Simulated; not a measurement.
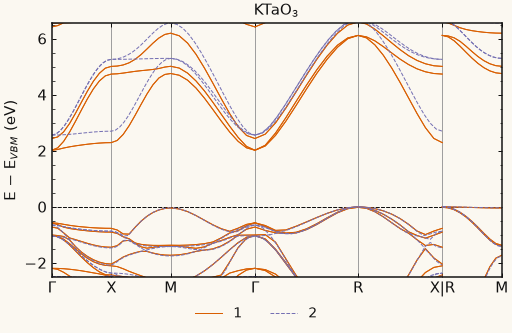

Band structures of KTaO3, space group Pm-3m, 5 atoms in the cell, by two methods on the same cell. Each is counted from its own valence-band top.

Which curve is which? The methods: PBE+SOC, r2SCAN.

1 is PBE+SOC; 2 is r2SCAN. PBE+SOC gives a gap of 2.02 eV along the path and r2SCAN gives a gap of 2.56 eV along the path. Spin-orbit coupling splits levels that are degenerate without it.

Settings. PBE+SOC: DFT PBE, spin-orbit coupling, plane waves, PAW, 8×8×8 k mesh, 420 eV cutoff, Gaussian smearing of 0.02 eV. r2SCAN: DFT r2SCAN, scalar-relativistic, plane waves, PAW, no spin polarisation, 8×8×8 k mesh, 500 eV cutoff.

Of two timed runs behind this (inputs of 5 atoms), the shorter took 76 s of wall time and the longer 2 min, on one thread of Intel Xeon at 2.7 GHz. The hosts were shared with other jobs. The program was a development build.
